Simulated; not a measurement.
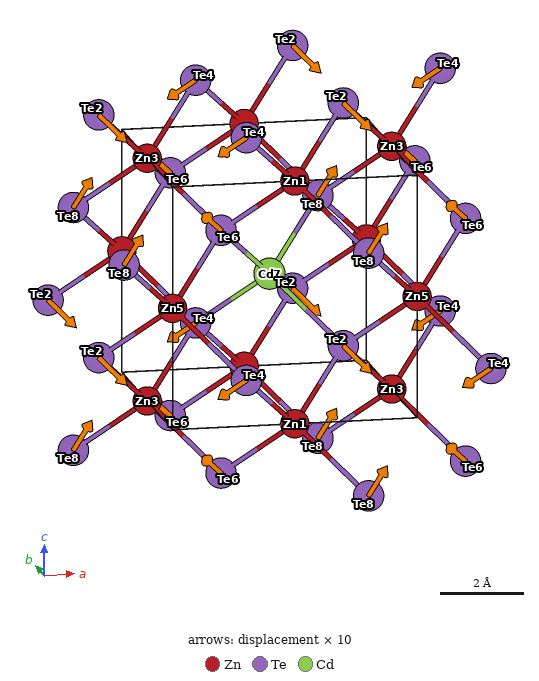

A relaxation of a crystal of Zn3CdTe4 (a generated structure, set up in P-43m). The starting structure is drawn; orange arrows show the displacements (the part carried along by the change of the cell is left out), magnified 10 times.

Style: ball-and-stick. Shown: the cell of the calculation, slightly off an axis.

Computed with an electronic-structure code, DFT, PBE, plane waves, PAW.

Input file:
```yaml
crystal:
  lattice:
    - [6.0400075762, 0.0, 0.0]
    - [0.0, 6.0400075762, 0.0]
    - [0.0, 0.0, 6.0400075762]
  atoms:
    - { symbol: Zn, position: [0.5, 0.0, 0.0] }
    - { symbol: Te, position: [0.75, 0.25, 0.25] }
    - { symbol: Zn, position: [0.0, 0.5, 0.0] }
    - { symbol: Te, position: [0.25, 0.75, 0.25] }
    - { symbol: Zn, position: [0.0, 0.0, 0.5] }
    - { symbol: Te, position: [0.25, 0.25, 0.75] }
    - { symbol: Cd, position: [0.5, 0.5, 0.5] }
    - { symbol: Te, position: [0.75, 0.75, 0.75] }
kpoints:
  mp_grid: { grid: [4, 4, 4] }
hamiltonian:
  xc: pbe
scf:
  occupations: { method: fermi_dirac, width: 0.02 }
relax:
  f_tol: 0.005
  cell: {}
```

Launched with:
```bash
dft run input.yaml --threads 2 --pin off --max-ram 20275MiB --backend cpu --events-out ev --progress --plain --runs-dir out
```

What did the optimiser do to the structure, and how much energy did it gain?

The largest moves relative to the cell, 0.10 Å, are those of Te2, Te4, Te6 and Te8. Te2 goes along [1 −1 −1]. Cd and Zn stay in place. The volume changes by +12.9 %, with a = b = c 6.040 → 6.289 Å (+4.1 %). Some distances before and after: Cd7–Te8 2.615 → 2.826 Å, Te2–Zn3 2.615 → 2.691 Å. Among the angles between lasting bonds that change: Te2–Zn3–Te6 109.5° → 105.3°, Te2–Zn3–Te4 109.5° → 111.6°, Zn1–Te8–Cd7 109.5° → 107.4°. The space group stays P-43m (No. 215). Over 4 accepted moves (5 points after the start) the energy falls by 0.802 eV per cell of the calculation. Largest force component: 0.79 eV/Å at the start, 0.0008 eV/Å at the end. Pressure: 7.20 GPa at the start and 0.01 GPa at the end. At 1 point the geometry stayed and the basis and grid were re-selected for the new cell (energy shift of 7.7 meV per cell of the calculation at most each time). Cost: 27 s on 2 threads of AMD EPYC 7R13 Processor (Zen 3) (shared host), peak memory 0.81 GiB.
